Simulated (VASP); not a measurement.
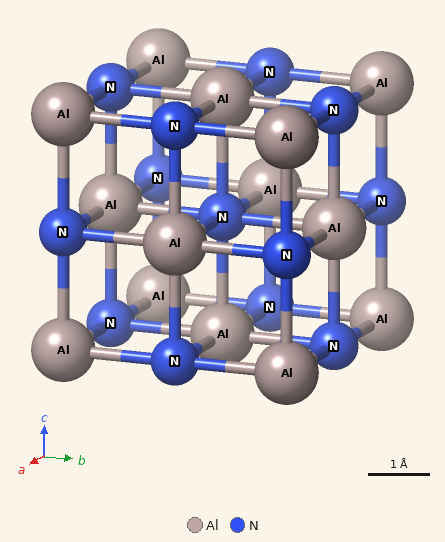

*The input geometry (ball-and-stick view of the cell 4 times as large as that of the calculation, set on its symmetry axes, seen slightly off an axis). An atom can appear more than once, as a periodic image.*

Near neighbours in the periodic cell (some may lie outside the picture): Al has 6 N at 2.02 Å; N has 6 Al at 2.02 Å.

## Band-structure calculation, with input and output: AlN

System: AlN (2 atoms in the cell).
Method: DFT, r2SCAN, plane waves, PAW (VASP 6.6.1).

The structure was built on a prototype by a generator. The geometry comes from this level: r2SCAN (a point of a series of strains).

INCAR:
```
ENCUT = 520.000000
SIGMA = 0.010000
EDIFF = 1.00e-07
ALGO = Normal
METAGGA = R2SCAN
PREC = Accurate
IBRION = -1
ISIF = 2
ISMEAR = 0
NBANDS = 11
NELM = 120
NSW = 0
LASPH = .TRUE.
LCHARG = .TRUE.
LELF = .TRUE.
LWAVE = .FALSE.
LREAL = .FALSE.
```

KPOINTS:
```
KPOINTS created by Atomic Simulation Environment
0
Gamma
10 10 10
0 0 0
```

KPOINTS_OPT:
```
special points
7
Reciprocal
0.0000000000 0.0000000000 0.0000000000 1
0.5000000000 0.0000000000 0.5000000000 1
0.6250000000 0.2500000000 0.6250000000 1
0.3750000000 0.3750000000 0.7500000000 1
0.5000000000 0.5000000000 0.5000000000 1
0.5000000000 0.2500000000 0.7500000000 1
0.0000000000 0.5000000000 0.5000000000 1
```

POSCAR:
```
Al N
 1.0000000000000000
     0.0000000000000000    2.0188684521432165    2.0188684521432165
     2.0188684521432165    0.0000000000000000    2.0188684521432165
     2.0188684521432165    2.0188684521432165   -0.0000000000000000
 Al  N
   1   1
Cartesian
  0.0000000000000000 -0.0000000000000000 -0.0000000000000000
  2.0188684521432161  2.0188684521432161  2.0188684521432161
```

Run on 1 CPU thread, shared host.

Launch command:
```bash
mpirun -np 1 vasp_std
```

OSZICAR:
```
N       E                     dE             d eps       ncg     rms          rms(c)
DAV:   1     0.672421816435E+01    0.67242E+01   -0.41344E+03  1050   0.642E+02
DAV:   2    -0.217323222389E+02   -0.28457E+02   -0.27269E+02  1263   0.149E+02
DAV:   3    -0.225534371903E+02   -0.82111E+00   -0.81948E+00  1251   0.232E+01
DAV:   4    -0.225569427965E+02   -0.35056E-02   -0.35054E-02  1178   0.162E+00
DAV:   5    -0.225569754237E+02   -0.32627E-04   -0.32627E-04  1217   0.152E-01    0.791E+00
DAV:   6    -0.188228779139E+02    0.37341E+01   -0.54544E+00  1118   0.125E+01    0.352E+00
DAV:   7    -0.188783232129E+02   -0.55445E-01   -0.39307E-01  1169   0.443E+00    0.205E+00
DAV:   8    -0.188970821700E+02   -0.18759E-01   -0.38439E-02  1097   0.149E+00    0.295E-01
DAV:   9    -0.188967749559E+02    0.30721E-03   -0.18984E-03  1196   0.282E-01    0.114E-01
DAV:  10    -0.188969209964E+02   -0.14604E-03   -0.26998E-04  1145   0.132E-01    0.638E-02
DAV:  11    -0.188969264080E+02   -0.54116E-05   -0.51958E-05  1217   0.415E-02    0.128E-02
DAV:  12    -0.188969265529E+02   -0.14493E-06   -0.22262E-06  1139   0.125E-02    0.252E-03
DAV:  13    -0.188969263534E+02    0.19948E-06   -0.50600E-07  1190   0.414E-03    0.123E-03
DAV:  14    -0.188969263108E+02    0.42577E-07   -0.36982E-08   586   0.145E-03
   1 F= -.18896926E+02 E0= -.18896926E+02  d E =-.362605E-42
       N       E                     dE             ncg
DAV:   1     0.730757544422E+03   -0.22360E+04      154
DAV:   2     0.550359893311E+03   -0.18040E+03      208
DAV:   3     0.544832981029E+03   -0.55269E+01      190
DAV:   4     0.544799596855E+03   -0.33384E-01      189
DAV:   5     0.544799209573E+03   -0.38728E-03      195
DAV:   6     0.544799203843E+03   -0.57298E-05      189
DAV:   7     0.544799203735E+03   -0.10818E-06      171
DAV:   8     0.544799203733E+03   -0.17756E-08      160
```

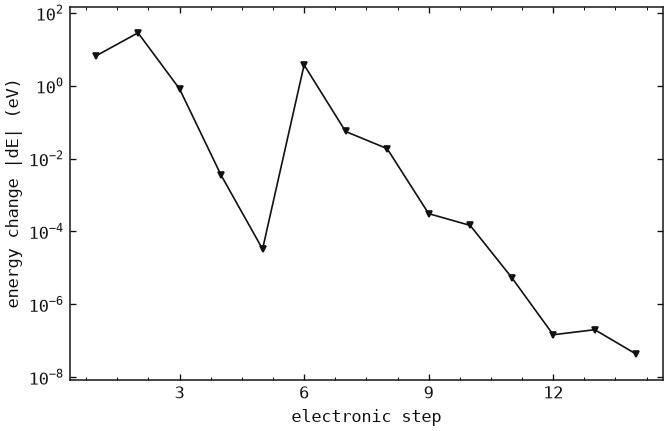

*Convergence of the self-consistent field: energy change |dE| against the electronic step.*

It takes 14 electronic steps. The density is held fixed in the first few steps, and dE rises again when its update begins.

Parts of OUTCAR:
```
k-points           NKPTS =     47   k-points in BZ     NKDIM =     47   number of bands    NBANDS=     11

   NELECT =       8.0000    total number of electrons

   dimension x,y,z NGX =    24 NGY =   24 NGZ =   24
   dimension x,y,z NGXF=    48 NGYF=   48 NGZF=   48

  energy-cutoff  :      520.00
  volume of cell :       16.46
      direct lattice vectors                 reciprocal lattice vectors
     0.000000000  2.018868452  2.018868452    -0.247663487  0.247663487  0.247663487
     2.018868452  0.000000000  2.018868452     0.247663487 -0.247663487  0.247663487
     2.018868452  2.018868452  0.000000000     0.247663487  0.247663487 -0.247663487

 k-points in reciprocal lattice and weights: KPOINTS created by Atomic Simulation Env
   0.00000000  0.00000000  0.00000000       0.001
   0.10000000  0.00000000  0.00000000       0.008
   0.20000000  0.00000000  0.00000000       0.008
   0.30000000  0.00000000  0.00000000       0.008
   0.40000000  0.00000000  0.00000000       0.008
   0.50000000  0.00000000  0.00000000       0.004
   0.10000000  0.10000000  0.00000000       0.006
   0.20000000  0.10000000  0.00000000       0.024
   0.30000000  0.10000000  0.00000000       0.024
   0.40000000  0.10000000  0.00000000       0.024
   0.50000000  0.10000000  0.00000000       0.024
  -0.40000000  0.10000000  0.00000000       0.024
  -0.30000000  0.10000000  0.00000000       0.024
  -0.20000000  0.10000000  0.00000000       0.024
  -0.10000000  0.10000000  0.00000000       0.012
   0.20000000  0.20000000  0.00000000       0.006
   0.30000000  0.20000000  0.00000000       0.024
   0.40000000  0.20000000  0.00000000       0.024
   0.50000000  0.20000000  0.00000000       0.024
  -0.40000000  0.20000000  0.00000000       0.024
  -0.30000000  0.20000000  0.00000000       0.024
  -0.20000000  0.20000000  0.00000000       0.012
   0.30000000  0.30000000  0.00000000       0.006
   0.40000000  0.30000000  0.00000000       0.024
   0.50000000  0.30000000  0.00000000       0.024
  -0.40000000  0.30000000  0.00000000       0.024
  -0.30000000  0.30000000  0.00000000       0.012
   0.40000000  0.40000000  0.00000000       0.006
   0.50000000  0.40000000  0.00000000       0.024
  -0.40000000  0.40000000  0.00000000       0.012
   0.50000000  0.50000000  0.00000000       0.003
   0.30000000  0.20000000  0.10000000       0.024
   0.40000000  0.20000000  0.10000000       0.048
   0.50000000  0.20000000  0.10000000       0.048
  -0.40000000  0.20000000  0.10000000       0.024
   0.40000000  0.30000000  0.10000000       0.024
   0.50000000  0.30000000  0.10000000       0.048
  -0.40000000  0.30000000  0.10000000       0.048
  -0.30000000  0.30000000  0.10000000       0.048
  -0.20000000  0.30000000  0.10000000       0.024
   0.50000000  0.40000000  0.10000000       0.024
  -0.40000000  0.40000000  0.10000000       0.048
  -0.30000000  0.40000000  0.10000000       0.024
  -0.40000000  0.50000000  0.10000000       0.012
  -0.40000000  0.40000000  0.20000000       0.024
  -0.30000000  0.40000000  0.20000000       0.024
  -0.30000000  0.50000000  0.20000000       0.012

 E-fermi :   9.9199

 k-point     1 :       0.0000    0.0000    0.0000
  band No.  band energies     occupation
      1      -8.6122      2.00000
      2       9.8267      2.00000
      3       9.8267      2.00000
      4       9.8268      2.00000
      5      16.4056      0.00000
      6      22.7524      0.00000
      7      22.7524      0.00000
      8      22.7524      0.00000
      9      28.4352      0.00000
     10      28.4352      0.00000
     11      28.5522      0.00000

 k-point     2 :       0.1000    0.0000    0.0000
  band No.  band energies     occupation
      1      -8.4026      2.00000
      2       8.7964      2.00000
      3       9.6952      2.00000
      4       9.6952      2.00000
      5      17.0354      0.00000
      6      21.9300      0.00000
      7      23.0782      0.00000
      8      23.0782      0.00000
      9      27.0766      0.00000
     10      27.0766      0.00000
     11      29.6256      0.00000

 k-point     3 :       0.2000    0.0000    0.0000
  band No.  band energies     occupation
      1      -7.7954      2.00000
      2       6.5934      2.00000
      3       9.3749      2.00000
      4       9.3749      2.00000
      5      17.6586      0.00000
      6      21.5708      0.00000
      7      23.3492      0.00000
      8      23.3492      0.00000
      9      26.4793      0.00000
     10      26.4793      0.00000
     11      28.9730      0.00000

 k-point     4 :       0.3000    0.0000    0.0000
  band No.  band energies     occupation
      1      -6.8718      2.00000
      2       4.1974      2.00000
      3       9.0194      2.00000
      4       9.0194      2.00000
      5      17.3369      0.00000
      6      22.6694      0.00000
      7      22.6694      0.00000
      8      22.7123      0.00000
      9      28.0264      0.00000
     10      28.0264      0.00000
     11      28.0921      0.00000

 k-point     5 :       0.4000    0.0000    0.0000
  band No.  band energies     occupation
      1      -5.8637      2.00000
      2       2.2079      2.00000
      3       8.7578      2.00000
      4       8.7578      2.00000
      5      16.9178      0.00000
      6      22.0071      0.00000
      7      22.0072      0.00000
      8      24.0139      0.00000
      9      27.5080      0.00000
     10      30.4138      0.00000
     11      30.4138      0.00000

 [... the levels of 41 k-points are left out ...]

 k-point    47 :      -0.3000    0.5000    0.2000
  band No.  band energies     occupation
      1      -4.2438      2.00000
      2       3.3769      2.00000
      3       4.6776      2.00000
      4       5.9565      2.00000
      5      18.3953      0.00000
      6      19.9709      0.00000
      7      22.8965      0.00000
      8      23.8101      0.00000
      9      29.7400      0.00000
     10      31.8028      0.00000
     11      36.0477      0.00000

  Total       -0.0833284     -0.0833284     -0.0833284      0.0000000      0.0000000      0.0000000
  in kB       -8.1124045     -8.1124045     -8.1124045      0.0000000      0.0000000      0.0000000
  external PRESSURE =      -8.1124045 kB  Pullay stress =       0.0000000 kB

 POSITION                                       TOTAL-FORCE (eV/Angst)
 -----------------------------------------------------------------------------------
      0.00000      0.00000      0.00000         0.000000      0.000000      0.000000
      2.01887      2.01887      2.01887        -0.000000     -0.000000     -0.000000
 -----------------------------------------------------------------------------------
    total drift:                               -0.000000     -0.000000      0.000000

  FREE ENERGIE OF THE ION-ELECTRON SYSTEM (eV)
  ---------------------------------------------------
  free  energy   TOTEN  =       -18.8969263108 eV

  energy  without entropy=      -18.8969263108  energy(sigma->0) =      -18.89692631
```

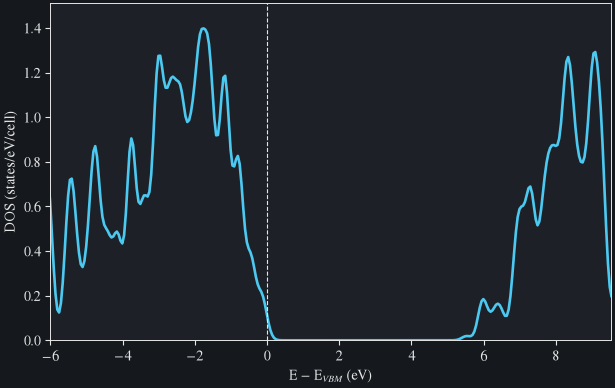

*Density of states (the curve is built from the levels of the k mesh with Gaussians 0.3 eV wide, which also blur the band edges), with energies from the valence-band top.*

There is a gap of 5.53 eV on the k-point mesh. Small ripples come from the finite k-point mesh.

Key numbers:

| quantity | value |
| --- | --- |
| outcome | converged |
| space group (tolerance 0.01 Å) | Fm-3m (225) |
| electrons treated | 8 |
| free energy | −18.8969 eV |
| Fermi energy | 9.920 eV |
| band gap | 5.53 eV |
| pressure | −0.81 GPa |
| largest force (length of the vector) | under 0.001 eV/Å |
| wall time | 22 s |
| peak memory | 0.14 GiB |

Hardware: one MPI rank of Intel Xeon Platinum 8488C. The machine was shared with other jobs.
